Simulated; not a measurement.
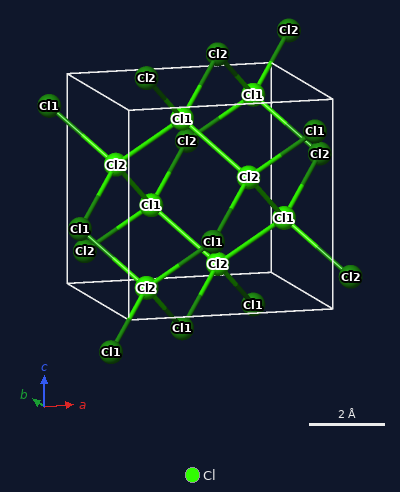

The input geometry (ball-and-stick view of the cell 4 times as large as that of the calculation, set on its symmetry axes, seen slightly off an axis; neighbours outside the cell are drawn fainter; atoms are numbered from 1 in the order of the input). An atom can appear more than once, as a periodic image. Near neighbours in the periodic cell (some may lie outside the picture): Cl has 4 Cl at 2.49 Å.

**Single-point calculation of Cl**

Cl (Fd-3m, 2 atoms in the cell), computed with DFT, PBE, PAW with the program's default frozen-core files, scalar-relativistic, no spin polarisation.

Its volume is 0.70 times that of the source entry. It belongs to a series of runs on one base structure; here: volume scaled by 0.7, PAW files. Figures and captions count atoms from 1; the log counts them from 0 in places.

Input:
```yaml
crystal:
  lattice:
    - [0.0, 2.8773662493, 2.8773662493]
    - [2.8773662493, 0.0, 2.8773662493]
    - [2.8773662493, 2.8773662493, 0.0]
  atoms:
    - { symbol: Cl, position: [-0.125, -0.125, -0.125] }
    - { symbol: Cl, position: [0.125, 0.125, 0.125] }
kpoints:
  mp_grid: { grid: [11, 11, 11] }
scf:
  occupations: { method: fermi_dirac, width: 0.1 }
hamiltonian:
  xc: pbe
  pseudopotentials: { kind: paw }
output:
  forces: true
  stress: true
  eigenvalues: true
  populations: true
  write_density: true
  write_potential: true
  elf: true
  volumetric_format: npy
```

Hardware: 1 thread of Arm Neoverse V1, 112 GiB of memory available, shared host.

Command:
```bash
dft run input.yaml --threads 1 --pin off --max-ram 2048MiB --backend cpu --events-out ev --progress --plain --runs-dir out
```

What the program printed:
```
Engine: dft, aarch64-unknown-linux-gnu
Pseudopotentials: kind: paw
Pseudopotential: Cl, paw, valence charge 7, recommended cutoff 420 eV (normal), Cl.paw
Functional definition: PBE
  parameter kappa = 0.804
  parameter beta = 0.06672455060314922
  exchange = pbe_x(kappa = kappa, mu = beta*pi^2/3)
  correlation = pbe_c(beta = beta)
Crystal: 2 atoms, lattice volume = 47.645 Å³
Basis set: ecut = 420 eV, 941 PW (Γ), exchange–correlation on 60×60×60 points (8 copies of the dense FFT grid, shifted against one another)
Bands: 11, of which v1, the nominal top of the filled ones, is band 7 counted from 1 (6 counted from 0)
Symmetry: 48 space group operations
Space group: Fd-3m (ITA 227), of the structure as read, at distance tolerance 3.6e-5 Å
k-points: 56 of 1331
Non-local potential: Cl, projectors of the file, l = 0: 2, l = 1: 2, l = 2: 2
PAW form: soft (Blöchl's): semilocal exchange-correlation on the pseudo side does not see the compensation charge
PAW one-centre angular grid: Cl, 110 points (default); XC on 64 Gauss nodes
Initial density: superposition of atomic densities (neutral atoms: chi_scale 0, normalization atom), corrected by the library's trained network
Initial wavefunctions: pseudopotential atomic-orbital guess
Functional: x = pbe(κ = 0.804, μ = 0.2195149727645171), c = pbe(β = 0.06672455060314922)
SCF iter   1: F=—  HF=-2156.751662 eV  |F-HF|=—  |Δ(HF+E_count)|=         —  Δρ=2.37e-3  dr2=2.57e-3  ethr=1.77e-3  ⟨swp⟩=5.9  Hψ=4140  notcnv=0
preconditioner: auto → LDOS  [metal: Δε(μ)=0.006 eV  Ē_g=13.122 eV  σ=0.100 eV  W_gap=0.01  n_scr=14 (ndim 8)  ℏωp=20.1 eV  f_vac=0.113  D(μ)=2.90/eV (n_scr^D=26)  β→1.0]
SCF iter   2: F=—  HF=-2156.751505 eV  |F-HF|=—  |Δ(HF+E_count)|=   1.57e-4  Δρ=5.83e-4  dr2=6.45e-5  ethr=1.83e-5  ⟨swp⟩=2.1  Hψ=1558  notcnv=0
SCF iter   3: F=—  HF=-2156.751598 eV  |F-HF|=—  |Δ(HF+E_count)|=   9.34e-5  Δρ=1.01e-4  dr2=6.39e-6  ethr=4.61e-7  ⟨swp⟩=2.4  Hψ=1001  notcnv=0
SCF iter   4: F=—  HF=-2156.751597 eV  |F-HF|=—  |Δ(HF+E_count)|=   1.20e-6  Δρ=1.36e-5  dr2=1.23e-7  ethr=4.57e-8  ⟨swp⟩=2.3  Hψ=1014  notcnv=0
iter 5 did not close the SCF: its close was put off for the readings that it lacked (scf_convergence_deferred on its scf_iter line)
SCF iter   5: F=-2156.751597 eV  HF=-2156.751597 eV  |F-HF|=7.33e-10  |Δ(HF+E_count)|=   3.89e-8  Δρ=2.98e-6  dr2=2.04e-9  ethr=8.82e-10  ⟨swp⟩=2.2  Hψ=1024  notcnv=0
SCF iter   6: F=-2156.751597 eV  HF=-2156.751597 eV  |F-HF|=5.00e-11  |Δ(HF+E_count)|=   1.51e-9  Δρ=3.06e-7  dr2=2.95e-11  ethr=1.45e-11  ⟨swp⟩=4.0  Hψ=3187  notcnv=0
SCF 1 converged in 6 iterations: F = -2156.751597 eV  dr2 = 2.95e-11
  greatest PAW one-centre occupation: 0.930 electrons in one spin orbital (limit 2), on the Cl atom at site 1 (counted from 0), in its partial waves of l = 0
SCF converged after 6 iterations
Free energy (F): -2156.751597 eV
Harris-Foulkes:  -2156.751597 eV  (|F-HF|=5.00e-11)
Internal energy: -2156.655951 eV  (E = F + TS)
E sigma→0 (E₀):  -2156.703774 eV
Entropy (-TS):   -0.095646 eV (-47.823 meV/atom)
Fermi energy:    3.448626 eV
--- Per-component energies (eV) ---
  E_band       = -45.965452
  E_kinetic    = 323.080319
  E_local      = -501.232311  (includes V_loc(G=0)·N_el)
  E_nonlocal   = 58.042766
  E_hartree    = 154.687646
  E_xc         = -213.534066
  E_vxc        = -243.062326  (∫ρ·V_xc dr)
  E_paw        = -1317.229978  (= ΣΔE_a)
  E_vpaw       = 7.830607  (= ΣTr[D̂ρ^β])
  E_aug_tail   = 0.000187  (compensation charges beyond the density's cutoff)
  E_ewald      = -660.470513
  E_smearing   = -0.095646  (= −TS)
  E_closure    = -0.000000  (closes the sum)
  Σ components = -2156.751597   (vs F -2156.751597, Δ=0.00e0)
--- Forces (eV/Å), atoms counted from 1 ---
  atom   1  Cl    -0.00000000     0.00000000     0.00000000
  atom   2  Cl    -0.00000000    -0.00000000     0.00000000
  max |Σ_I F_I| component: 2.31e-17 eV/Å
--- Stress (GPa, compression-positive) ---
       14.113263       0.000000       0.000000
        0.000000      14.113263      -0.000000
        0.000000      -0.000000      14.113263
  P = ⅓ Tr σ = 14.1133 GPa (141.133 kbar)
--- Band table (eV; the first three rows and the last of 56) ---
  k-point 0: bands = ["-13.9990", "-9.0969", "-0.9055", "-0.9055", "-0.9055", "1.8306", "1.8306", "1.8306", "9.5825", "12.7582", "12.7582"]
  k-point 1: bands = ["-13.9433", "-9.2139", "-0.9728", "-0.9728", "-0.9363", "1.9194", "1.9261", "1.9261", "9.8135", "12.5777", "12.5777"]
  k-point 2: bands = ["-13.7823", "-9.5330", "-1.1341", "-1.1341", "-1.0431", "2.1605", "2.1605", "2.2095", "10.3881", "12.3222", "12.3222"]
  k-point 55: bands = ["-12.1714", "-11.7549", "-2.5424", "-2.2971", "0.8696", "1.4835", "3.7329", "3.8207", "10.4888", "10.8891", "14.1287"]
--- Löwdin populations: 2 sites ---
  site symbol       q [e]
     0     Cl      6.9586
     1     Cl      6.9586
  spilling = 0.005919 (of n_electrons = 14.000000)
```

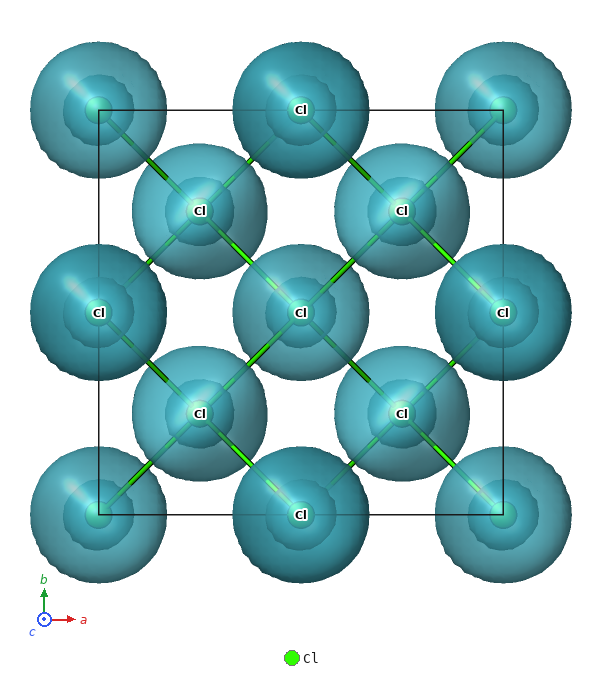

Isosurface of the ELF at 0.8 (cyan), seen along the c axis. Core shells and regions of very low density are left out. Sticks mark near contacts. The outline is the cell set on symmetry axes. Values along the shortest contacts: Cl–Cl (2.49 Å): the ELF peaks at about 0.85 between the atoms. The fields are those of the smooth PAW valence density.

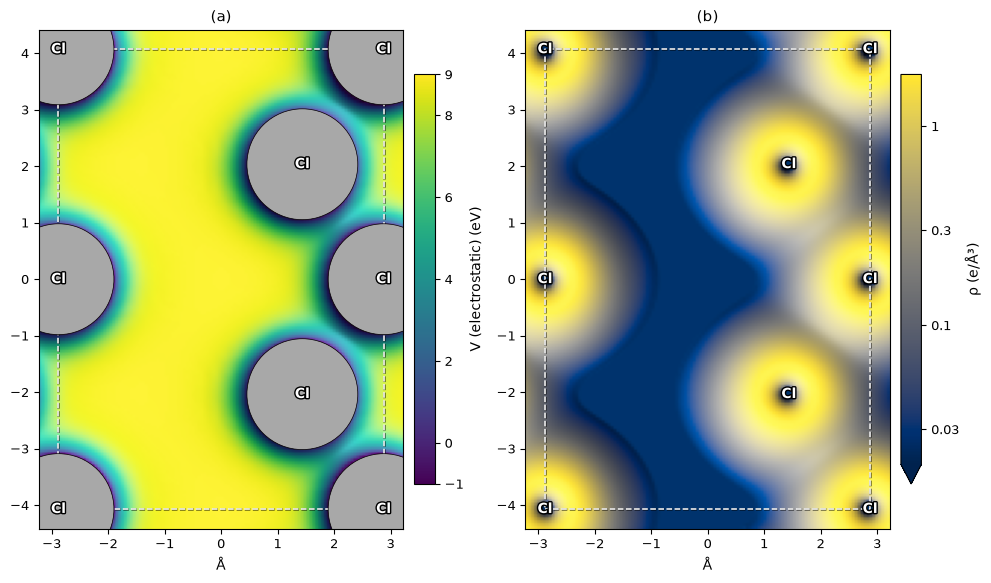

(a) electrostatic potential energy of an electron; (b) valence electron density on the (101) plane of the conventional cell. Grey discs, where drawn, cover atomic cores. Atoms in the plane: Cl. Cl–Cl (2.49 Å): the density is about 0.38 e/Å³ at the midpoint. Away from the nuclei the density in this plane falls to 0.006 e/Å³ at its lowest. Outside the cores the potential energy rises away from the atoms and is highest about 2.5 Å from the nearest atoms; outside the discs it spans about 10 eV, and its zero is arbitrary.

Key numbers:

| quantity | value |
| --- | --- |
| outcome | converged |
| space group (tolerance 0.01 Å) | Fd-3m (227) |
| electrons treated | 14 |
| free energy | −2156.7516 eV |
| Fermi energy | 3.449 eV |
| pressure | 14.11 GPa |
| largest force (length of the vector) | under 0.001 eV/Å |
| wall time | 3.6 s |
| peak memory | 0.3 GiB |

The cell is under a pressure of 14.1 GPa at this level, so it is not at its equilibrium volume.
